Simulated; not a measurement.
Input file:

```
crystal:
  lattice:
    - [4.3763893285, 0.0, 0.0]
    - [-2.1881946643, 3.7900643354, 0.0]
    - [0.0, 0.0, 5.1242264199]
  atoms:
    - { symbol: Ta, position: [0.6666666667, 0.3333333333, 0.75] }
    - { symbol: Ta, position: [0.3333333333, 0.6666666667, 0.25] }
    - { symbol: As, position: [0.3333333333, 0.6666666667, 0.75] }
    - { symbol: As, position: [0.6666666667, 0.3333333333, 0.25] }
basis:
  ecutwfc: 420
kpoints:
  mp_grid: { grid: [12, 12, 10] }
hamiltonian:
  xc: pbe
  dispersion: d3bj
scf:
  occupations: { method: gaussian, width: 0.1 }
output:
  forces: true
  stress: true
  eigenvalues: true
  write_density: true
  write_potential: true
  elf: true
  volumetric_format: npy
relax:
  adjacent_minimum: "off"
  f_tol: 0.01
  max_steps: 80
  cell: { stress_tol: 0.05 }
```

Command:

```sh
dft run input.yaml --threads 1 --pin off --max-ram 2048MiB --backend cpu --events-out ev --progress --plain --runs-dir out
```

Below, planes, directions and counts refer to the conventional cell (a = 4.38 Å, b = 4.38 Å, c = 5.13 Å, α = 90.00°, β = 90.00°, γ = 120.00°).

The fields are those of the run's last geometry, not of the input's.

Space group P6₃/mmc; a structure generated by program, which may or may not match a known phase.

The calculation used DFT PBE+D3(BJ), scalar-relativistic, plane waves, PAW.

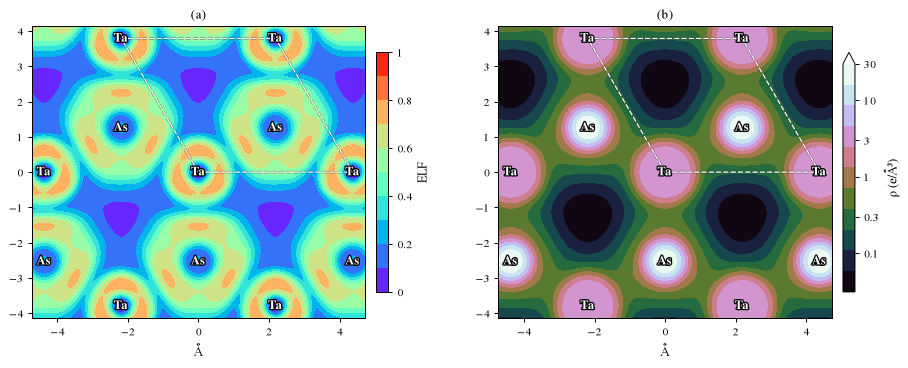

TaAs. (a) ELF; (b) valence charge density (pseudo) on the (001) plane of the conventional cell.

In a PAW calculation such maps are meaningful between the atoms, not at the nuclei.

Read the bonding off the picture.

Answer. The plane passes through Ta and As nuclei.
Ta–As (2.53 Å): ρ is about 0.53 e/Å³ halfway; the ELF peaks at about 0.70 between the atoms.
Between the atoms the lowest density in this plane is 0.03 e/Å³.
The features right at Ta lie inside the PAW spheres, where the map follows smoothed inner orbitals and isn't to be read closely.

Does the calculation make it a metal, or give it a gap?

Answer. It has no gap at the Fermi level in this calculation.

Cost: the PBE+D3(BJ) cell relaxation behind this (4 atoms in its input) took 67 s of wall time on one thread of Intel Xeon Platinum 8259CL (Skylake/Cascade Lake), with a peak memory of 0.61 GiB. The host was shared, and the program was a development build.
